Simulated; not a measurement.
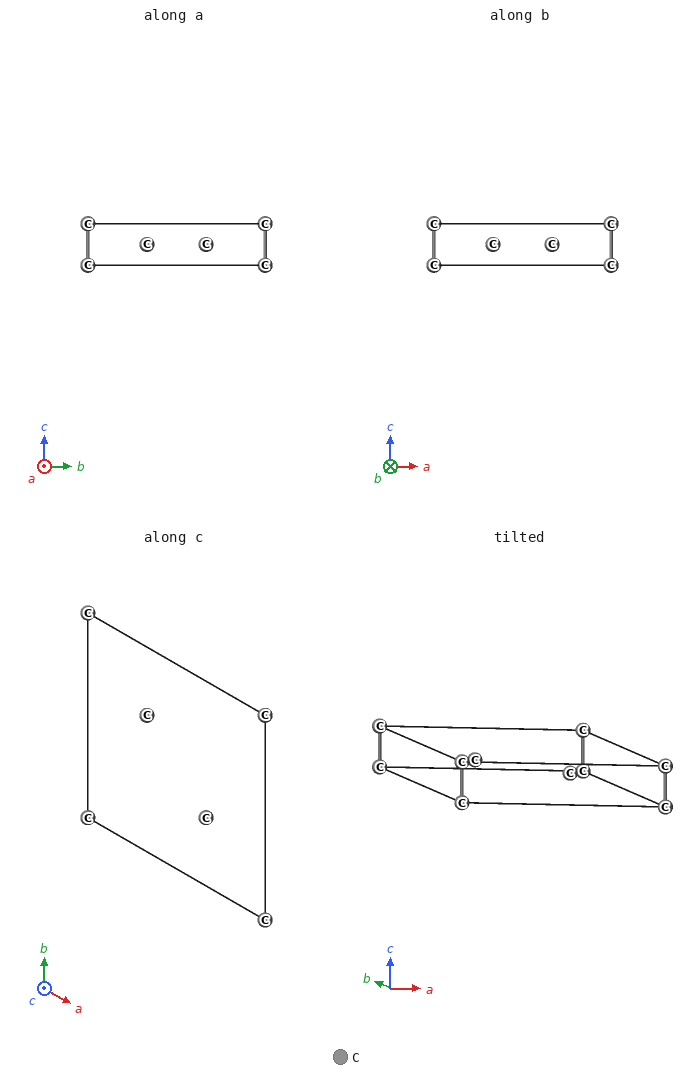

View along the a axis, along the b axis, along the c axis and slightly off an axis, drawn as a ball-and-stick model. The outline marks the conventional unit cell.

Lattice parameters: a = 6.475 Å, b = 6.475 Å, c = 1.318 Å, α = 90.00°, β = 90.00°, γ = 120.00°.

### Reconstruct the structure as a table of Wyckoff sites.

Space group P6/mmm (No. 191).
| atom | site | x | y | z |
| --- | --- | --- | --- | --- |
| C | 1a | 0.0000 | 0.0000 | 0.0000 |
| C | 2d | 0.3333 | 0.6667 | 0.5000 |

Starting structure: a structure type filled with this element by a generator (whether the element takes this form wasn't checked). Earlier steps of the study may have refined or changed the cell and positions. The program was used for an electronic-structure calculation on it.

At this level of theory the cell isn't at rest (stretched, at -10 GPa), so its distances can differ from those at equilibrium, the more so the softer the solid.

Cost: the PBE equation of state behind this (3 atoms in its input) took 5.3 s on one thread of Intel Xeon Platinum 8259CL (Skylake/Cascade Lake). The host was shared, and the program was a development build.
